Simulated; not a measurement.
```
CELL_PARAMETERS angstrom
3.07874 0.00000 0.00000
-1.53937 2.66627 0.00000
0.00000 0.00000 7.58109
ATOMIC_POSITIONS crystal
In 0.00000 0.00000 0.00000
Ga 0.33333 0.66667 0.65861
Ga 0.66667 0.33333 0.34139
N 0.33333 0.66667 0.18712
N 0.66667 0.33333 0.81288
N 0.00000 0.00000 0.50000
```

Space group P-3m1; a structure from a database of computed crystals, not necessarily the ambient phase; started from the CaSm2S3-164 prototype, which need not be the ambient phase.

Level of theory: DFT, r2SCAN+rVV10, plane waves, PAW.

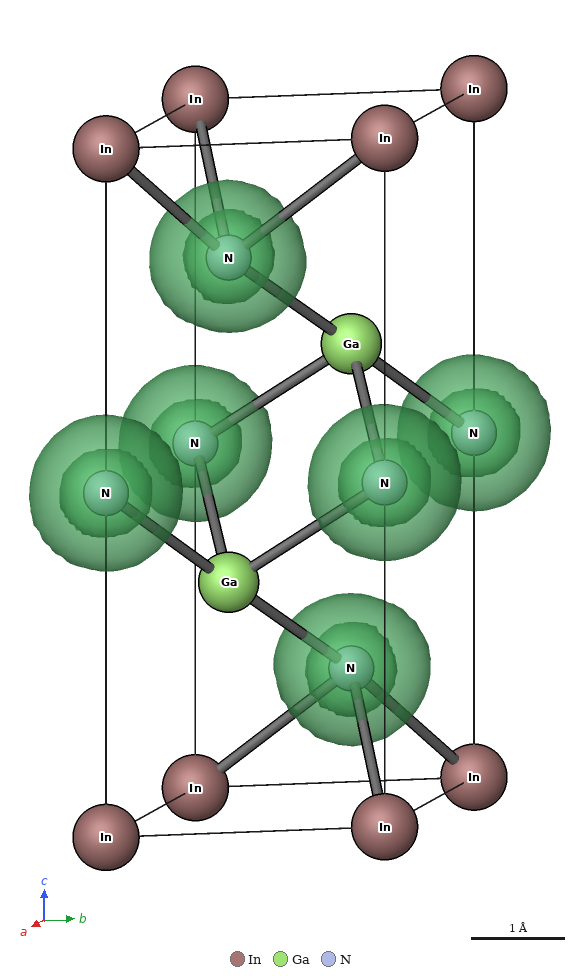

InGa₂N₃. Isosurface of the ELF at 0.75 (green), seen slightly off an axis. Only the valence region is drawn (cores and ρ < 0.01 e/Å³ removed). Sticks mark near contacts.

In a PAW calculation such maps are meaningful between the atoms, not at the nuclei.

Where are the electrons localised?

The surface consists of three regions wrapped around N (the valence shell of each), counted in one cell of 6 atoms. Regions shared between cells count once. Along the contacts the grid gives the following. Ga–N (2.13 Å): the ELF peaks at about 0.85 in the valence shell of N, 0.7 Å from its nucleus, and is about 0.40 at the midpoint. In–N (2.27 Å): the ELF peaks at about 0.80 in the valence shell of N, 0.7 Å from its nucleus, and is about 0.20 at the midpoint: no localised pair shows between them.

Cost: the r2SCAN+rVV10 relaxation behind this (6 atoms in its input) took 54 s of wall time on 2 threads of Intel Xeon Platinum 8223CL (Skylake/Cascade Lake), with a peak memory of 0.74 GiB. The command was `dft run input.yaml --threads 2 --pin off --max-ram 2211MiB --backend cpu --events-out ev --progress --plain --runs-dir out`. The host was shared, and the program was a development build.
